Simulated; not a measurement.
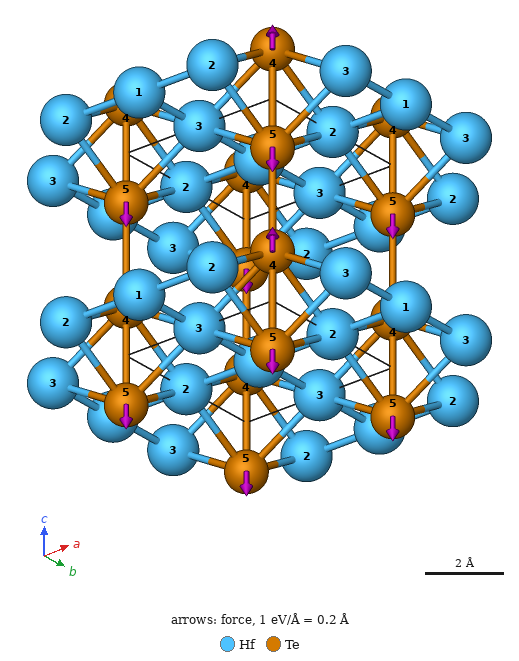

Starting geometry of solid Hf$_{3}$Te$_{2}$ (a generated structure, set up in P4/mmm) (coarse preliminary run) with the computed forces as purple arrows. Style: ball-and-stick. Shown: the cell of the calculation, from a free direction.

The calculation used DFT PBE, scalar-relativistic, plane waves, PAW. (plane-wave cutoff 420 eV; k-point mesh 4 × 4 × 4; occupations gaussian; smearing width 0.1 eV; no spin polarisation; cell and atoms relaxed; force threshold 0.04 eV/Å; at most 70 steps)

> Is this structure relaxed? If not, where do the atoms go?

It isn't relaxed: the largest force vector, on Te atoms, is 3.60 eV/Å. Measured relative to the changing cell, the final displacements run against the starting forces (cosine between the two patterns −1.00). Over 10 accepted moves (12 points after the start) the energy falls by 491 meV per atom. Largest force component: 3.6 eV/Å at the start, 0.021 eV/Å at the end. The pressure goes from 19.46 to 0.07 GPa. The SCF was repeated twice at an unchanged geometry on a basis and grid sized afresh for the cell, which shifted the energy by 12.0 meV per atom at most. The largest moves relative to the cell, 0.11 Å, are those of Te4 and Te5. Te4 goes along −c. Hf stays in place. Cell: a = b 4.898 → 5.133 Å (+4.8 %), c 5.881 → 8.049 Å (+36.9 %). Volume +50.4 %. Some distances before and after: Te4–Te5 3.018 → 4.345 Å, Te4–Te5 (another image) 2.863 → 3.704 Å, Hf2–Te4 2.836 → 3.165 Å, Hf2–Hf3 3.463 → 3.630 Å. Among the angles between lasting bonds that change: Te4–Hf3–Te5 60.6° → 71.6°, Te4–Hf3–Te4 119.4° → 108.4°, Hf2–Te4–Hf2 119.4° → 108.4°. The space group stays P4/mmm (No. 123). The run took 100 s on 1 thread of Intel(R) Xeon(R) 6975P-C (Granite Rapids), on a shared host, peak memory 0.62 GiB.
